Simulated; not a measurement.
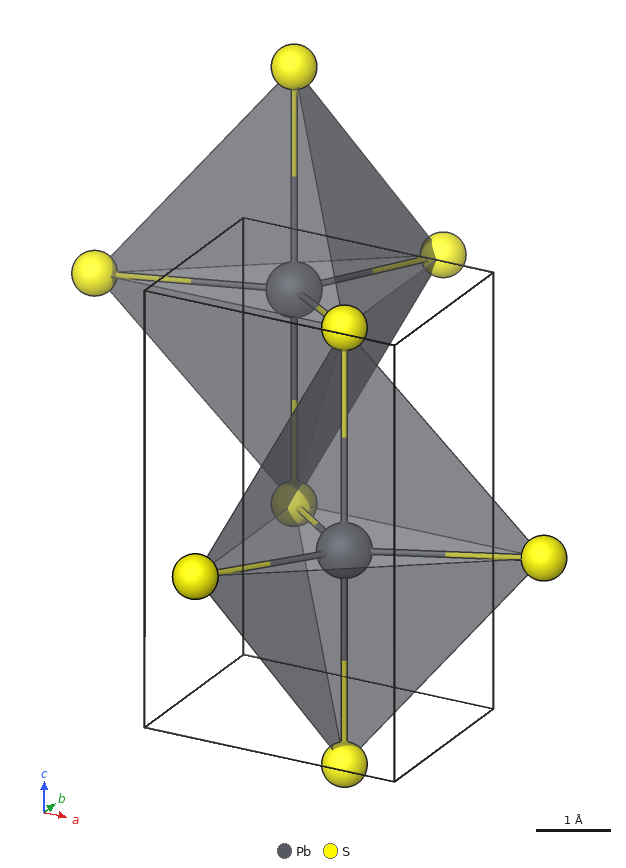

Drawn in the polyhedral manner and seen slightly off an axis. The box is the conventional unit cell; atoms on or close to its faces, edges and corners are drawn wherever they repeat. A few atoms beyond the faces are included.

PbS, space group P6_3mc (No. 186), a = 4.861 Å, b = 4.861 Å, c = 6.043 Å, α = 90.00°, β = 90.00°, γ = 120.00°. Source of the structure: a structure type filled with these elements by a generator (whether the compound takes this form wasn't checked). The cell was then strained or its atoms displaced on purpose. An electronic-structure calculation with the program was run on it.

This one geometry was computed with an electronic-structure code (DFT, plane waves, PAW) at three levels of theory: PBE, r2SCAN and HSE06. It was relaxed with r2SCAN and then strained.

Question: How does the band gap change with the level of theory?

Answer: PBE: a gap of 1.27 eV, direct; r2SCAN: a gap of 1.56 eV, direct; HSE06: a gap of 1.79 eV, direct.

Question: Collect the results in a table.

Answer:
| level | cutoff (eV) | k-mesh of the run's cell | gap (eV) | pressure (GPa) |
| --- | --- | --- | --- | --- |
| PBE | 420 | 6×6×4 | 1.27 | 3.2 |
| r2SCAN | 500 | 6×6×4 | 1.56 | 2.4 |
| HSE06 | 420 | 6×6×4 | 1.79 | 2.4 |

Gaps are taken on the k-mesh, the band path or extra points of each run.

Wall-clock times with 4 atoms in the input: PBE single point, 2.4 s; r2SCAN single point, 5.3 s; HSE06 single point, 1.9 min. They ran on 4 threads (processor not recorded). Each time covers all that its run computed. The program was a development build.
